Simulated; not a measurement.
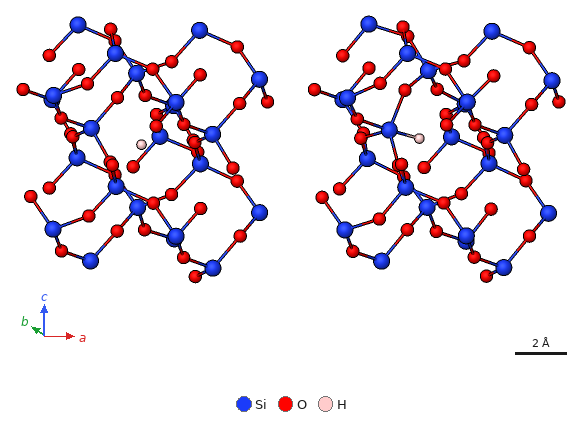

Two geometries of a defect cell of composition Si₂₄O₄₈H (cell charge −1), drawn at one scale. One is the start of a relaxation, the other its converged end. Style: ball-and-stick. Shown: the atoms within 5.8 Å of the atom that moves most (axes of the cell of the calculation (origin shifted)), slightly off an axis.

Computed with DFT, PBEsol, PAW, plane waves. (plane-wave cutoff 420 eV; k-point mesh 1 × 1 × 1; mesh shifted by (0.25, 0.25, 0.25); no spin polarisation; atoms relaxed in a fixed cell; force threshold 0.03 eV/Å; at most 80 steps)

**Which geometry has the lower energy?**

The right one is the relaxed one. The energy falls by 3.712 eV per cell of the calculation in 12 geometry steps. Largest force component: 3 eV/Å at the start, 0.025 eV/Å at the end. The largest move is that of the H atom, 0.58 Å along [−3 −1 1]. By element the largest moves are H 0.58 Å, Si 0.40 Å, O 0.33 Å. The cell doesn't change. Among the contacts that change: H–Si 2.460 → 1.535 Å, O–Si 1.629 → 1.759 Å, O–Si 1.603 → 1.707 Å, O–Si 1.566 → 1.637 Å. New near contacts form: H–Si (2.46 → 1.54 Å). Among the angles between lasting bonds that change: O–Si–O 110.3° → 88.7°, O–Si–O 110.9° → 130.5°, O–Si–O 110.5° → 91.9°. Cost: 17 s on 1 × NVIDIA GB300 with 8 threads of Arm Neoverse-V2, peak memory 1.9 GiB.

Limits of the set-up: the cell is charged, on a uniform background, and energies carry no finite-size correction.
